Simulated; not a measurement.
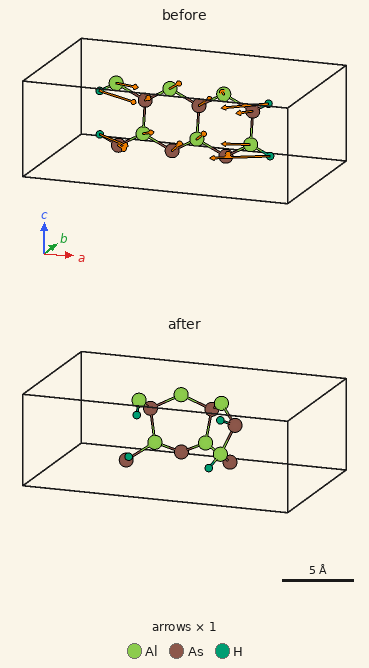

The structure of a wire of composition Al₃As₃H₂ before (top) and after (bottom) a relaxation, at one scale. The orange arrows give the displacements (the part carried along by the change of the cell is left out), at their true length.

A ball-and-stick model of the cell of the calculation, with the vacuum cut short, seen slightly off an axis.

Case: armchair ribbon, 6 formula units a period, edges capped with H.

Theory: DFT PBE, scalar-relativistic, plane waves, PAW.

The input:
```yaml
crystal:
  lattice:
    - [21.9, 0.0, 0.0]
    - [0.0, 9.7, 0.0]
    - [0.0, 0.0, 7.0291140696]
  atoms:
    - { symbol: Al, position: [0.7316358961, 0.4774173181, 0.3333333333] }
    - { symbol: Al, position: [0.5463271792, 0.4774173181, 0.3333333333] }
    - { symbol: Al, position: [0.6389815377, 0.4774173181, 0.8333333333] }
    - { symbol: Al, position: [0.3610184623, 0.4774173181, 0.3333333333] }
    - { symbol: Al, position: [0.4536728208, 0.4774173181, 0.8333333333] }
    - { symbol: Al, position: [0.2683641039, 0.4774173181, 0.8333333333] }
    - { symbol: As, position: [0.6389815377, 0.5225826819, 0.1666666667] }
    - { symbol: As, position: [0.7316358961, 0.5225826819, 0.6666666667] }
    - { symbol: As, position: [0.4536728208, 0.5225826819, 0.1666666667] }
    - { symbol: As, position: [0.5463271792, 0.5225826819, 0.6666666667] }
    - { symbol: As, position: [0.2683641039, 0.5225826819, 0.1666666667] }
    - { symbol: As, position: [0.3610184623, 0.5225826819, 0.6666666667] }
    - { symbol: H, position: [0.7938292969, 0.5077341604, 0.2214598395] }
    - { symbol: H, position: [0.2061707031, 0.5077341604, 0.7214598395] }
    - { symbol: H, position: [0.7907196269, 0.4937816817, 0.7729464858] }
    - { symbol: H, position: [0.2092803731, 0.4937816817, 0.2729464858] }
basis:
  ecutwfc: 420
kpoints:
  mp_grid: { grid: [1, 1, 5] }
hamiltonian:
  xc: pbe
scf:
  occupations: { method: gaussian, width: 0.05 }
output:
  forces: true
  stress: true
  eigenvalues: true
  populations: true
  write_density: true
  write_potential: true
  elf: true
  volumetric_format: npy
relax:
  adjacent_minimum: "off"
  f_tol: 0.02
  max_steps: 45
  cell: { fix: [a, b, alpha, beta, gamma], stress_tol: 0.03 }
```

Launched with:
```bash
dft run input.yaml --threads 4 --pin off --max-ram 11264MiB --backend cpu --events-out ev --progress --plain --runs-dir out
```

### Summarise the run.

The largest moves relative to the centre of the atoms, 4.45 Å, are those of H13 and H14. By element the largest moves are H 4.45 Å, As 2.23 Å, Al 2.14 Å. Along the periodic axis the drawn cell goes c 7.029 → 6.722 Å (−4.4 %). Some distances before and after: Al3–As8 2.384 → 2.444 Å, Al1–As8 2.384 → 2.419 Å, Al1–As7 2.384 → 2.413 Å, As11–H16 1.520 → 1.535 Å. Among the angles between lasting bonds that change: Al5–As12–Al6 116.7° → 92.7°, Al4–As11–H16 116.7° → 92.7°, Al3–As10–Al5 116.7° → 96.1°. After 29 accepted moves (31 points after the start) the energy has fallen by 1.241 eV per cell of the calculation. The largest force component goes from 0.33 to 0.012 eV/Å. The line search rejected the trial step at point 28 of the run, counted from 0. At 1 point the geometry stayed and the basis and grid were re-selected for the new cell (energy shift of 3.3 meV per cell of the calculation at most each time).

The PBE cell relaxation behind this (16 atoms in its input) took 7.1 min of wall time on 4 threads of Arm Neoverse V1, with a peak memory of 1.9 GiB. The host was shared with other jobs. The program was a development build.
